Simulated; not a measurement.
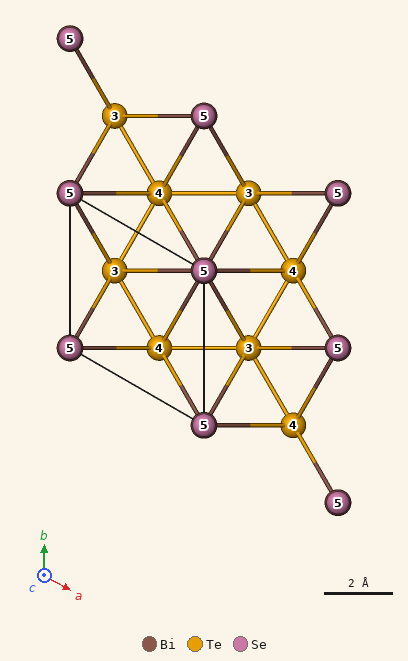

This is a relaxation of crystalline Bi2Te2Se (a generated structure, set up in P6/mmm) (coarse preliminary run). The starting structure is drawn; purple arrows show the displacements (the part carried along by the change of the cell is left out), magnified 5 times.

The picture is a ball-and-stick view of the cell of the calculation, repeated 2 × 2 × 1 with one cell outlined, seen along the c axis.

Computed with DFT PBE, scalar-relativistic, plane waves, PAW. Settings: plane-wave cutoff 420 eV; k-point mesh 6 × 6 × 2; occupations gaussian; smearing width 0.1 eV; no spin polarisation; cell and atoms relaxed; force threshold 0.04 eV/Å; at most 70 steps.

What did the optimiser do to the structure, and how much energy did it gain?

Answer. After 9 accepted moves (11 points after the start) the energy has fallen by 675 meV per atom. Largest force component: 0.91 eV/Å at the start, 0.0051 eV/Å at the end. Pressure: 4.55 GPa at the start and 0.20 GPa at the end. At 2 points the geometry stayed and the basis and grid were re-selected for the new cell (energy shift of 13.8 meV per atom at most each time). The largest moves relative to the cell, 0.35 Å, are those of Bi atoms. Te and Se stay in place. The drawn cell changes as follows: a = b 4.586 → 5.446 Å (+18.7 %), c 10.631 → 8.508 Å (−20.0 %); the volume changes by +12.8 %. Near-neighbour distances that change, for instance: Bi–Bi 4.811 → 3.148 Å, Te–Te 2.648 → 3.144 Å, Bi–Se 2.910 → 2.680 Å, Bi–Te 3.577 → 3.516 Å. The space group stays P6/mmm (No. 191).

Cost: the PBE cell relaxation behind this (5 atoms in its input) needed 1.9 min of wall time on one thread of Arm Neoverse V1, with a peak memory of 0.53 GiB. Command: `dft run input.yaml --threads 1 --pin off --max-ram 2560MiB --backend cpu --events-out ev --progress --plain --runs-dir out`. The host was shared, and the program was a development build.
